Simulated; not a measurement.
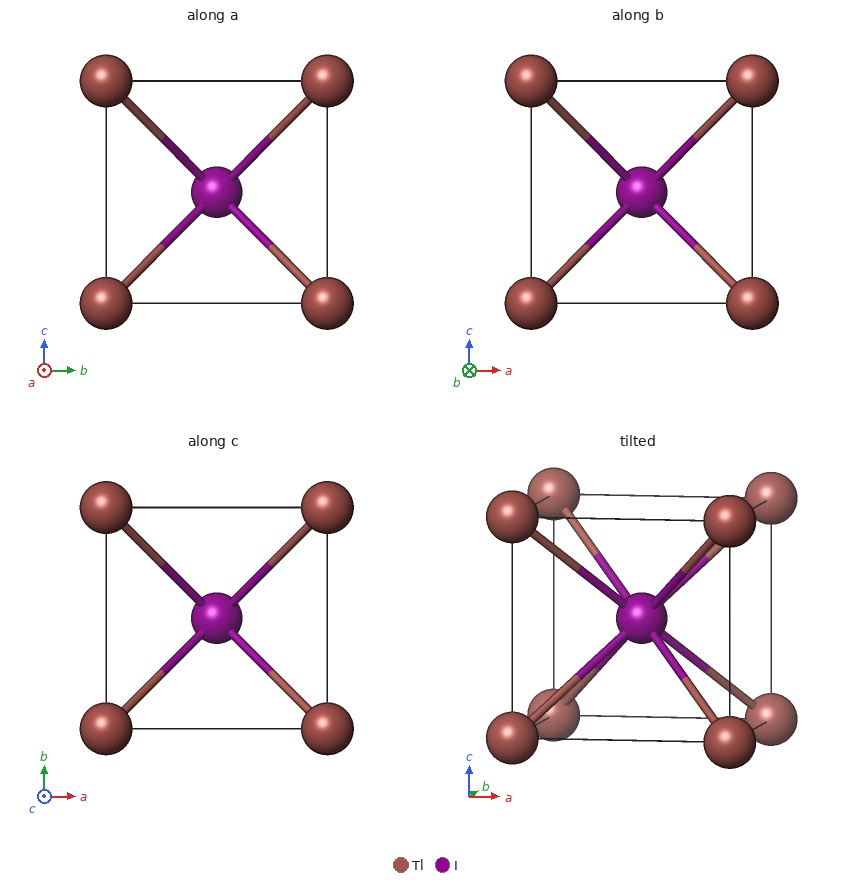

A ball-and-stick rendering, viewed along the a axis, along the b axis, along the c axis and slightly off an axis. The unit cell is drawn as a box.

Lattice parameters: a = 4.244 Å, b = 4.244 Å, c = 4.265 Å, α = 90.00°, β = 90.00°, γ = 90.00°. Put a along x and b in the xy plane.

> Set out the cell and atoms as a POSCAR file.

```
Tl I
1.0
     4.244    0.000    0.000
     0.000    4.244    0.000
     0.000    0.000    4.265
Tl I
1 1
Direct
  0.0000 0.0000 0.0000
  0.5000 0.5000 0.5000
```

Origin of the cell: a structure type filled with these elements by a generator (whether the compound takes this form wasn't checked). The cell was then strained or its atoms displaced on purpose. It was run through an electronic-structure code as a DFT input.

The PBE single point behind this (2 atoms in its input) took 2.9 s of wall time on 4 threads (processor not recorded). The program was a development build.
